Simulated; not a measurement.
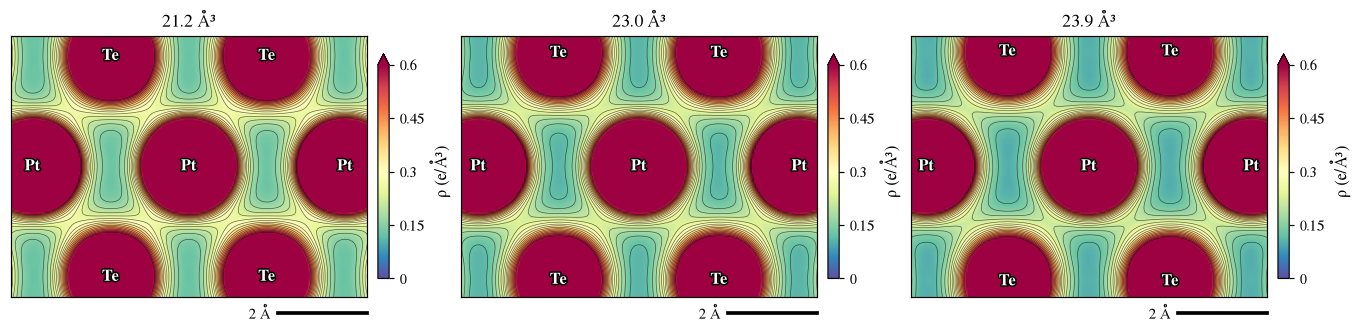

TePt. The valence charge density (pseudo) of cells scaled evenly to different volumes (given per atom above each panel), on the (011) plane of each (indices in the axes of the cell below), at one length scale and on one colour scale.

A generated structure, not necessarily the stable one; built by placing these elements on a known structure type.

Computed with Kohn-Sham DFT of a periodic cell, PBE, built-in PAW.

In a PAW calculation such maps are meaningful between the atoms, not at the nuclei.

The largest cell:

```
Pt Te
1.0
     3.62900    0.00000    0.00000
     0.00000    3.62900    0.00000
     0.00000    0.00000    3.62900
Pt Te
1 1
Direct
  0.00000 0.00000 0.00000
  0.50000 0.50000 0.50000
```

| volume (Å³/atom) | Te–Pt contact in the plane (Å) | ρ at its midpoint (e/Å³) | pressure (GPa) | 
| --- | --- | --- | --- |
| 21.19 | 3.019 | 0.264 | −4.4 | 
| 22.54 | 3.082 | ? | ? | 
| 22.99 | 3.103 | 0.230 | −11.1 | 
| 23.90 | 3.143 | 0.215 | −13.2 | 

### Estimate the missing row, and compare with the calculation.

Over the known rows ln ρ falls by 1.65 per Å of Te–Pt distance (a least-squares line), which gives 0.238 e/Å³ at 3.082 Å; the calculation gives 0.238 e/Å³. For the pressure, a straight line in volume between the neighbouring rows gives −9.4 GPa; the calculation gives −9.7.

Time and hardware: 4 timed runs behind this (PBE single point; inputs of 2 atoms) took 1.4 to 1.7 s of wall time each, on one thread of Intel Xeon at 2.3 GHz. Launch command: `dft run input.yaml --threads 1 --pin off --max-ram 3584MiB --backend cpu --events-out ev --progress --plain --runs-dir out`. The hosts were shared, and the program was a development build.
